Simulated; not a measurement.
Geometry relaxation of I

System: I (Fm-3m, 1 atom in the cell).
Method: DFT, LDA, PAW with the program's default frozen-core files, scalar-relativistic, no spin polarisation.

The structure was built on a prototype by a generator; it need not be a known phase. Its volume is 0.41 times that of the source entry. It belongs to a series of runs on one base structure; here: fcc relaxed under pressure, PAW files.

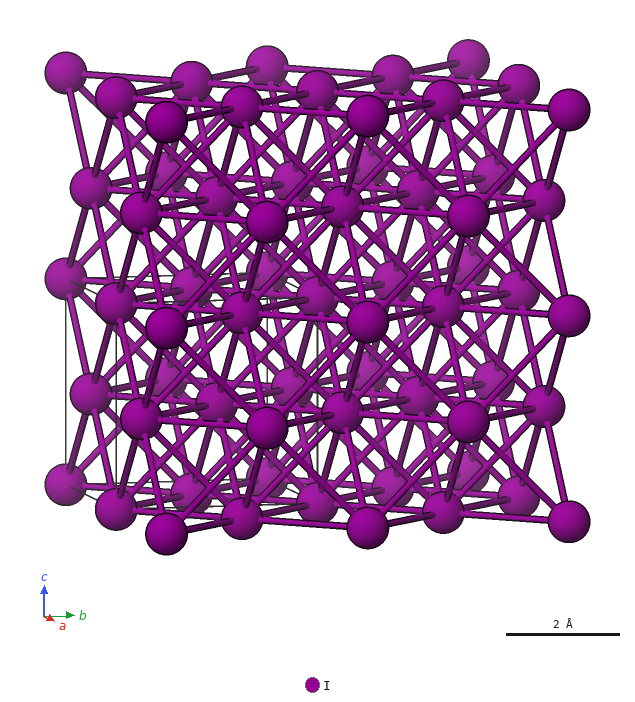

*The starting structure (ball-and-stick view of the cell 4 times as large as that of the calculation, set on its symmetry axes, repeated 2 × 2 × 2, seen slightly off an axis). An atom can appear more than once, as a periodic image.*

The input:
```yaml
crystal:
  lattice:
    - [0.0, 1.8481856729, 1.8481856729]
    - [1.8481856729, 0.0, 1.8481856729]
    - [1.8481856729, 1.8481856729, 0.0]
  atoms:
    - { symbol: I, position: [0.0, 0.0, 0.0] }
kpoints:
  mp_grid: { grid: [17, 17, 17] }
scf:
  occupations: { method: fermi_dirac, width: 0.05 }
hamiltonian:
  xc: lda
  pseudopotentials: { kind: paw }
output:
  forces: true
  stress: true
  eigenvalues: true
  write_density: true
  write_potential: true
  elf: true
  volumetric_format: npy
relax:
  f_tol: 0.005
  max_steps: 40
  cell: { p_target: 290.0, stress_tol: 0.145 }
```

Run as:
```bash
dft run input.yaml --threads 1 --pin off --max-ram 3584MiB --backend cpu --events-out ev --progress --plain --runs-dir out
```

The program's output:
```
Engine: dft, aarch64-unknown-linux-gnu
Pseudopotentials: kind: paw
Pseudopotential: I, paw, valence charge 17, recommended cutoff 420 eV (normal), I.paw
Functional definition: SPW92
  exchange = slater_x
  correlation = pw_c
Crystal: 1 atoms, lattice volume = 12.626 Å³
Basis set: ecut = 420 eV, 259 PW (Γ)
Bands: 13, of which v1, the nominal top of the filled ones, is band 9 counted from 1 (8 counted from 0)
Symmetry: 48 space group operations
Space group: Fm-3m (ITA 225), of the structure as read, at distance tolerance 2.3e-5 Å
k-points: 165 of 4913
Non-local potential: I, projectors of the file, l = 0: 2, l = 1: 2, l = 2: 2, l = 3: 2
PAW form: soft (Blöchl's): semilocal exchange-correlation on the pseudo side does not see the compensation charge
PAW frozen core: I, regenerated for the run's functional, and the local potential with it (the file was generated under x = pbe(κ = 0.804, μ = 0.2195149727645171), c = pbe(β = 0.06672455060314922))
PAW one-centre angular grid: I, 590 points (default); XC on 64 Gauss nodes
Initial density: superposition of atomic densities (neutral atoms: chi_scale 0, normalization atom), corrected by the library's trained network
Initial wavefunctions: pseudopotential atomic-orbital guess
Functional: x = slater, c = lda
SCF iter   1: F=—  HF=-7348.288206 eV  |F-HF|=—  |Δ(HF+E_count)|=         —  Δρ=2.65e-2  dr2=4.87e-2  ethr=1.77e-3  ⟨swp⟩=5.3  Hψ=12784  notcnv=0
preconditioner: auto → none  [metal: Δε(μ)=0.089 eV  Ē_g=20.156 eV  σ=0.050 eV  W_gap=0.40  n_scr=0 (ndim 8)  ℏωp=27.6 eV  f_vac=0.000  D(μ)=0.30/eV (n_scr^D=0)]
SCF iter   2: F=—  HF=-7348.260872 eV  |F-HF|=—  |Δ(HF+E_count)|=   2.73e-2  Δρ=7.95e-3  dr2=3.37e-3  ethr=2.87e-4  ⟨swp⟩=2.5  Hψ=4992  notcnv=0  defer=68
SCF iter   3: F=—  HF=-7348.259041 eV  |F-HF|=—  |Δ(HF+E_count)|=   1.83e-3  Δρ=1.47e-3  dr2=8.75e-5  ethr=1.98e-5  ⟨swp⟩=2.6  Hψ=3805  notcnv=0  defer=68
SCF iter   4: F=—  HF=-7348.258987 eV  |F-HF|=—  |Δ(HF+E_count)|=   5.39e-5  Δρ=1.09e-4  dr2=4.39e-7  ethr=5.15e-7  ⟨swp⟩=2.0  Hψ=2401  notcnv=0  defer=68
iter 5 did not close the SCF: its close was put off for the readings that it lacked (scf_convergence_deferred on its scf_iter line)
SCF iter   5: F=-7348.258987 eV  HF=-7348.258987 eV  |F-HF|=1.49e-9  |Δ(HF+E_count)|=   1.95e-7  Δρ=6.68e-6  dr2=1.96e-9  ethr=2.58e-9  ⟨swp⟩=1.9  Hψ=2381  notcnv=0  defer=68
SCF iter   6: F=-7348.258987 eV  HF=-7348.258987 eV  |F-HF|=0.00e0  |Δ(HF+E_count)|=   1.20e-9  Δρ=4.01e-7  dr2=4.87e-12  ethr=1.15e-11  ⟨swp⟩=5.5  Hψ=11094  notcnv=0
SCF 1 converged in 6 iterations: F = -7348.258987 eV  dr2 = 4.87e-12
  greatest PAW one-centre occupation: 1.001 electrons in one spin orbital (limit 2), on the I atom at site 0 (counted from 0), in its partial waves of l = 2
relax step   1: F+E_penalty+E_count = -7348.25898693 eV  Δ(F+E_penalty+E_count) = +0.000e0 eV  max|allowed force component| = 0.000e0 eV/Å  Δτ_max = 0.0000 Å  P = +294.297 GPa  Ω = 12.626 Å³  (6 SCF iters, accepted)
Crystal: 1 atoms, lattice volume = 12.874 Å³
Initial density: handed on by an earlier stage of this run
Initial wavefunctions: those handed on with the density
iter 1 solved again at ethr=1.59e-7 eV; its pass at ethr=3.10e-3 eV (dr2=2.70e-5 eV) is discarded
SCF iter   1: F=—  HF=-7348.699084 eV  |F-HF|=—  |Δ(HF+E_count)|=         —  Δρ=7.67e-4  dr2=2.86e-5  ethr=1.59e-7  ⟨swp⟩=2.2  Hψ=17573  notcnv=0
preconditioner: auto → none  [metal: Δε(μ)=0.075 eV  Ē_g=19.960 eV  σ=0.050 eV  W_gap=0.35  n_scr=0 (ndim 8)  ℏωp=27.4 eV  f_vac=0.000  D(μ)=0.31/eV (n_scr^D=0)]
SCF iter   2: F=—  HF=-7348.699073 eV  |F-HF|=—  |Δ(HF+E_count)|=   1.10e-5  Δρ=3.95e-4  dr2=7.05e-6  ethr=1.59e-7  ⟨swp⟩=2.7  Hψ=3239  notcnv=0
SCF iter   3: F=—  HF=-7348.699077 eV  |F-HF|=—  |Δ(HF+E_count)|=   4.33e-6  Δρ=4.33e-5  dr2=8.27e-8  ethr=5.88e-10  ⟨swp⟩=6.8  Hψ=14070  notcnv=0
SCF iter   4: F=-7348.699077 eV  HF=-7348.699077 eV  |F-HF|=8.21e-9  |Δ(HF+E_count)|=   1.84e-7  Δρ=7.25e-6  dr2=5.89e-9  ethr=4.86e-10  ⟨swp⟩=7.5  Hψ=10998  notcnv=0
SCF 2 converged in 4 iterations: F = -7348.699077 eV  dr2 = 5.89e-9
relax step   2: F+E_penalty+E_count = -7348.69907728 eV  Δ(F+E_penalty+E_count) = -4.401e-1 eV  max|allowed force component| = 0.000e0 eV/Å  Δτ_max = 0.0000 Å  P = +275.439 GPa  Ω = 12.874 Å³  energy of the carried Pulay correction = -2.115e-4 eV  (4 SCF iters, dr2 threshold 1.00e-7 eV, rejected (line search))
Crystal: 1 atoms, lattice volume = 12.682 Å³
iter 1 solved again at ethr=7.73e-8 eV; its pass at ethr=3.10e-3 eV (dr2=1.31e-5 eV) is discarded
SCF iter   1: F=—  HF=-7348.360319 eV  |F-HF|=—  |Δ(HF+E_count)|=         —  Δρ=5.89e-4  dr2=1.62e-5  ethr=7.73e-8  ⟨swp⟩=3.1  Hψ=16990  notcnv=0
preconditioner: auto → none  [metal: Δε(μ)=0.087 eV  Ē_g=20.092 eV  σ=0.050 eV  W_gap=0.40  n_scr=0 (ndim 8)  ℏωp=27.6 eV  f_vac=0.000  D(μ)=0.31/eV (n_scr^D=0)]
SCF iter   2: F=—  HF=-7348.360312 eV  |F-HF|=—  |Δ(HF+E_count)|=   6.40e-6  Δρ=3.03e-4  dr2=4.06e-6  ethr=7.73e-8  ⟨swp⟩=3.0  Hψ=3555  notcnv=0
SCF iter   3: F=—  HF=-7348.360314 eV  |F-HF|=—  |Δ(HF+E_count)|=   2.07e-6  Δρ=3.69e-5  dr2=5.91e-8  ethr=2.39e-8  ⟨swp⟩=3.0  Hψ=3669  notcnv=0
SCF iter   4: F=—  HF=-7348.360314 eV  |F-HF|=—  |Δ(HF+E_count)|=   1.52e-7  Δρ=8.04e-6  dr2=6.52e-9  ethr=3.48e-10  ⟨swp⟩=2.2  Hψ=3418  notcnv=0
SCF iter   5: F=-7348.360314 eV  HF=-7348.360314 eV  |F-HF|=0.00e0  |Δ(HF+E_count)|=   6.09e-9  Δρ=2.29e-7  dr2=1.34e-12  ethr=1.00e-12  ⟨swp⟩=4.9  Hψ=9923  notcnv=0
SCF 3 converged in 5 iterations: F = -7348.360314 eV  dr2 = 1.34e-12
relax step   3: F+E_penalty+E_count = -7348.36031419 eV  Δ(F+E_penalty+E_count) = -1.013e-1 eV  max|allowed force component| = 0.000e0 eV/Å  Δτ_max = 0.0000 Å  P = +289.937 GPa  Ω = 12.682 Å³  energy of the carried Pulay correction = -4.807e-5 eV  (5 SCF iters, accepted)
Initial wavefunctions: pseudopotential atomic-orbital guess (no wavefunctions were taken with the density)
iter 1 solved again at ethr=2.23e-8 eV; its pass at ethr=3.10e-3 eV (dr2=3.80e-6 eV) is discarded
SCF iter   1: F=—  HF=-7348.360360 eV  |F-HF|=—  |Δ(HF+E_count)|=         —  Δρ=7.34e-6  dr2=1.12e-9  ethr=2.23e-8  ⟨swp⟩=3.0  Hψ=18400  notcnv=0
preconditioner: auto → none  [metal: Δε(μ)=0.086 eV  Ē_g=20.089 eV  σ=0.050 eV  W_gap=0.40  n_scr=0 (ndim 8)  ℏωp=27.6 eV  f_vac=0.000  D(μ)=0.31/eV (n_scr^D=0)]
SCF iter   2: F=—  HF=-7348.360360 eV  |F-HF|=—  |Δ(HF+E_count)|=   2.58e-7  Δρ=3.33e-6  dr2=2.20e-10  ethr=6.58e-12  ⟨swp⟩=2.3  Hψ=3551  notcnv=0
SCF iter   3: F=-7348.360360 eV  HF=-7348.360360 eV  |F-HF|=9.09e-13  |Δ(HF+E_count)|=  4.55e-11  Δρ=5.05e-7  dr2=5.06e-12  ethr=1.00e-12  ⟨swp⟩=6.0  Hψ=9628  notcnv=0
SCF 4 converged in 3 iterations: F = -7348.360360 eV  dr2 = 5.06e-12
relax step   4: F+E_penalty+E_count = -7348.36036009 eV  Δ(F+E_penalty+E_count) = -4.590e-5 eV  max|allowed force component| = 0.000e0 eV/Å  Δτ_max = 0.0000 Å  P = +289.935 GPa  Ω = 12.682 Å³  stress off target by 6.47e-2 GPa  SCF on the basis re-selected at this cell (its energy is not comparable with the rows above)  (3 SCF iters)
```

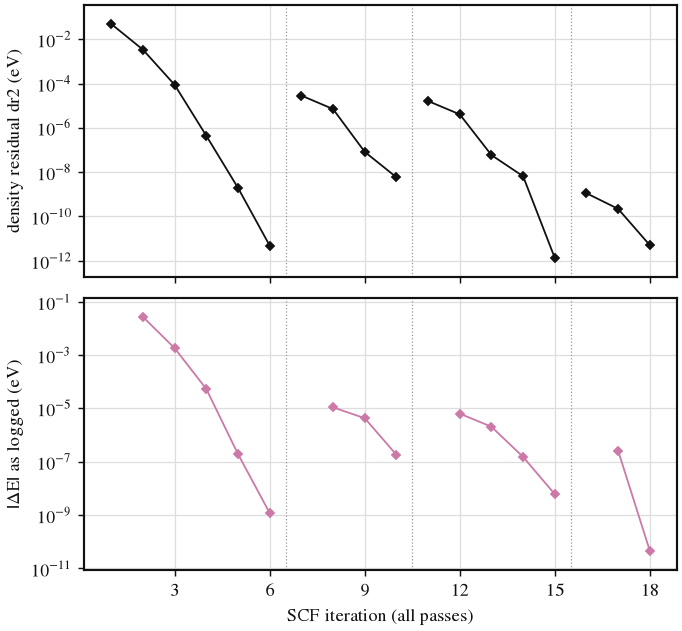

*Convergence of the self-consistent field: density residual dr2 and size of the energy change against the SCF iteration. The dotted lines part the SCF passes of the relaxation: geometry steps, rejected trials and re-solves on a re-selected basis.*

The passes take 6, 4, 5 and 3 iterations.

```
basis re-selected at this cell: Δ(F+E_penalty+E_count) = -4.590e-5 eV, ΔP = -0.001 GPa vs the last step (what re-selecting the basis moved, of the pressure what is left beyond the Pulay correction that the steps carried, after the strain that the cell walked since its last selection, with what the two solves' SCF thresholds leave and, on support functions, any second-order correction that the steps lacked; it is no measure of the basis error at this ecutwfc). This SCF's stress stands 6.47e-2 GPa from its target on what of the cell is left free (relax.cell.stress_tol is 1.45e-1 GPa) and its largest allowed force component is 0.00e0 eV/Å (relax.f_tol is 5.00e-3 eV/Å): within both
SCF converged after 3 iterations
Free energy (F): -7348.360360 eV
Harris-Foulkes:  -7348.360360 eV  (|F-HF|=9.09e-13)
Internal energy: -7348.357893 eV  (E = F + TS)
E sigma→0 (E₀):  -7348.359127 eV
Entropy (-TS):   -0.002467 eV (-2.467 meV/atom)
Fermi energy:    32.645076 eV
--- Per-component energies (eV) ---
  E_band       = -1.212068
  E_kinetic    = 220.435785
  E_local      = -642.057659  (includes V_loc(G=0)·N_el)
  E_nonlocal   = -84.375536
  E_hartree    = 533.231557
  E_xc         = -140.052443
  E_vxc        = -145.122030  (∫ρ·V_xc dr)
  E_paw        = -4659.203420  (= ΣΔE_a)
  E_vpaw       = -416.555744  (= ΣTr[D̂ρ^β])
  E_aug_tail   = 0.000046  (compensation charges beyond the density's cutoff)
  E_ewald      = -2577.117438
  E_core_change = 0.781215  (= ΣΔE_core)
  E_smearing   = -0.002467  (= −TS)
  E_closure    = 0.000000  (closes the sum)
  Σ components = -7348.360360   (vs F -7348.360360, Δ=0.00e0)
--- Forces (eV/Å), atoms counted from 1 ---
  atom   1  I      0.00000000    -0.00000000     0.00000000
  max |Σ_I F_I| component: 8.55e-31 eV/Å
--- Stress (GPa, compression-positive) ---
      289.935337       0.000000       0.000000
        0.000000     289.935337       0.000000
        0.000000       0.000000     289.935337
  P = ⅓ Tr σ = 289.9353 GPa (2899.353 kbar)
--- Band table (eV; the first three rows and the last of 165) ---
  k-point 0: bands = ["-15.7910", "-15.7910", "-15.7910", "-15.6117", "-15.6117", "6.2648", "38.2224", "38.2224", "38.2224", "38.6901", "42.9548", "42.9548", "42.9548"]
  k-point 1: bands = ["-15.7902", "-15.7848", "-15.7848", "-15.6119", "-15.6119", "6.3883", "36.5683", "37.9834", "37.9834", "38.6372", "43.3060", "43.3060", "44.2870"]
  k-point 2: bands = ["-15.7878", "-15.7688", "-15.7688", "-15.6104", "-15.6104", "6.7591", "33.5525", "37.4194", "37.4194", "38.7074", "44.1954", "44.1954", "45.1036"]
  k-point 164: bands = ["-15.7360", "-15.7250", "-15.6702", "-15.5430", "-15.4223", "18.6454", "21.1681", "21.6557", "24.2483", "42.0896", "42.4848", "44.0733", "46.7570"]
--- Relaxed structure (3 steps of the walk, 2 accepted, 1 SCFs on fresh bases) ---
  F+E_penalty+E_count = -7348.36036009 eV   max|allowed force component| = 0.000e0 eV/Å   (the final SCF, on the basis selected at the relaxed cell)
  cell:  # Å, volume = 12.6816 Å³
    - [1.2738430082238976e-35, 1.8508947221110206, 1.8508947221110206]
    - [1.8508947221110206, -7.006136545231437e-35, 1.8508947221110206]
    - [1.8508947221110206, 1.8508947221110206, 1.2738430082238976e-35]
  atoms:
    - { symbol: I, position: [0.0, 0.0, 0.0] }
```

File v_z.tsv:
```
# z_ang	v_es[eV]	v_tot[eV]
# format = dft-planar-average/11
# xc	lda
# density_cutoff_ev	1680
# datasets	I=:simpson_from_first_knot:soft:shift=-2678021
# lattice	0.000000000	1.850894722	1.850894722
# lattice	1.850894722	-0.000000000	1.850894722
# lattice	1.850894722	1.850894722	0.000000000
# sites	1
# site	53	0.000000000	0.000000000	0.000000000
0.000000	1.994172e1	3.577973e0
0.145420	1.969453e1	3.415534e0
0.290840	1.909562e1	3.080216e0
0.436260	1.849676e1	2.930733e0
0.581680	1.829235e1	3.328239e0
0.727100	1.876216e1	4.468792e0
0.872520	1.996966e1	6.308364e0
1.017940	2.167624e1	8.517798e0
1.163360	2.329754e1	1.045983e1
1.308780	2.399240e1	1.126526e1
1.454200	2.329754e1	1.045983e1
1.599620	2.167624e1	8.517798e0
1.745040	1.996966e1	6.308364e0
1.890460	1.876216e1	4.468792e0
2.035880	1.829235e1	3.328239e0
2.181300	1.849676e1	2.930733e0
2.326720	1.909562e1	3.080216e0
2.472140	1.969453e1	3.415534e0
```

Trajectory as extended XYZ (Å, eV, eV/Å), 4 frames, from step=1 to step=4:
```
1
Lattice="0.0000 1.8482 1.8482 1.8482 0.0000 1.8482 1.8482 1.8482 0.0000" Properties=species:S:1:pos:R:3:forces:R:3 step=1 energy=-7348.25899 pressure_GPa=294.30
I     0.0000    0.0000    0.0000    0.0000   0.0000   0.0000
1
Lattice="0.0000 1.8602 1.8602 1.8602 0.0000 1.8602 1.8602 1.8602 0.0000" Properties=species:S:1:pos:R:3:forces:R:3 step=2 energy=-7348.69908 pressure_GPa=275.44 accepted=F
I     0.0000    0.0000    0.0000    0.0000   0.0000   0.0000
1
Lattice="0.0000 1.8509 1.8509 1.8509 0.0000 1.8509 1.8509 1.8509 0.0000" Properties=species:S:1:pos:R:3:forces:R:3 step=3 energy=-7348.36031 pressure_GPa=289.94
I     0.0000    0.0000    0.0000    0.0000   0.0000   0.0000
1
Lattice="0.0000 1.8509 1.8509 1.8509 0.0000 1.8509 1.8509 1.8509 0.0000" Properties=species:S:1:pos:R:3:forces:R:3 step=4 energy=-7348.36036 pressure_GPa=289.94
I     0.0000    0.0000    0.0000    0.0000   0.0000   0.0000
```

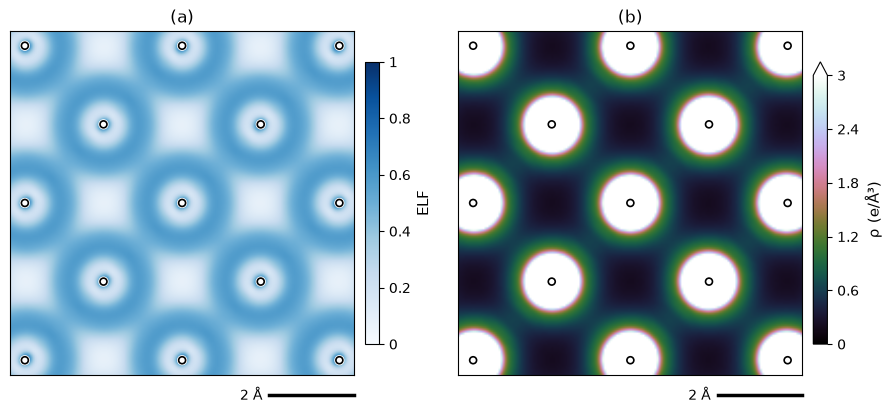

*(a) ELF; (b) valence pseudo-density on the (010) plane of the conventional cell. Circles mark the nuclei in the plane (I).*

I–I (2.62 Å): the density is about 0.63 e/Å³ at the midpoint; the ELF is about 0.50 at the midpoint. Away from the nuclei the density in this plane falls to 0.21 e/Å³ at its lowest. The fields are those of the smooth PAW valence density.

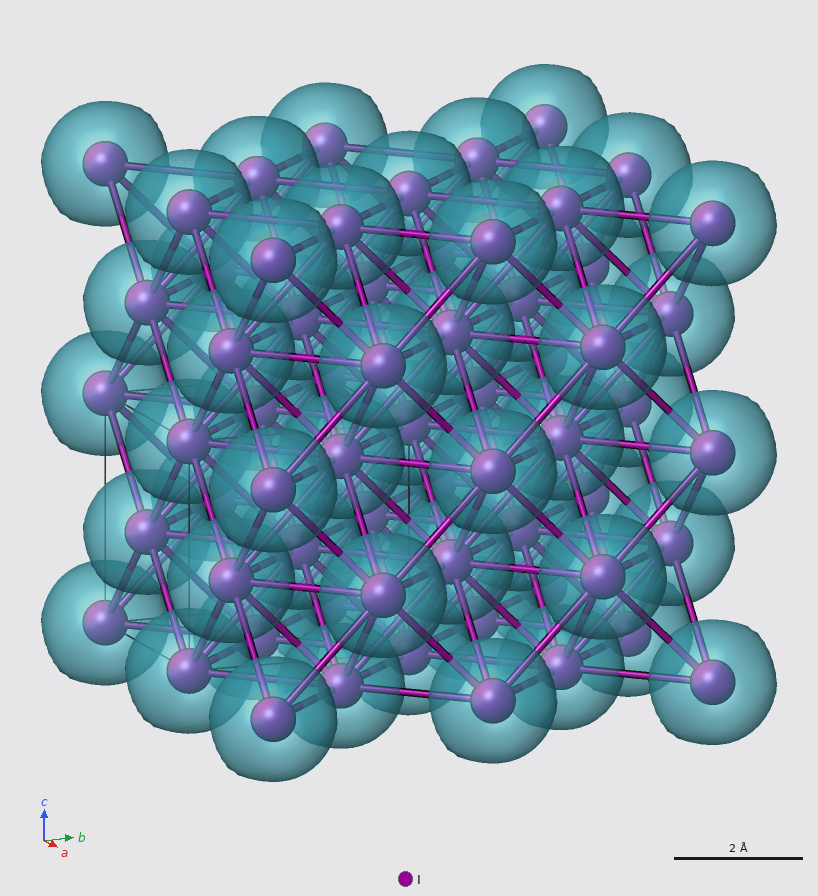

*Isosurface of the valence pseudo-density at 0.8 e/Å³ (cyan), seen slightly off an axis. Sticks mark near contacts. The outline is the cell set on symmetry axes.*

At this value the density breaks into separate islands; it holds about 75 % of the electrons treated as valence. It is pinched off along the I–I (2.62 Å) contacts. On the grid the lowest density along these lines, outside the cores, is 0.63 e/Å³ (I–I, 2.62 Å).

Key numbers:

- outcome: converged
- space group (tolerance 0.01 Å): Fm-3m (225)
- electrons treated: 17
- free energy: −7348.3604 eV
- Fermi energy: 32.645 eV
- pressure: 289.94 GPa
- final volume: 12.68 Å³
- largest force (length of the vector) at the end: under 0.001 eV/Å
- final cell: a = 2.618 Å, b = 2.618 Å, c = 2.618 Å, α = 60.00°, β = 60.00°, γ = 60.00°
- hardware: 1 thread of Arm Neoverse V2, 24 GiB of memory available, shared host
- wall time: 6.7 s
- peak memory: 0.29 GiB

The cell holds an odd number of electrons but the run has no spin polarisation. The cell was relaxed to the target pressure of the input; what is minimised is then the enthalpy E + pV.
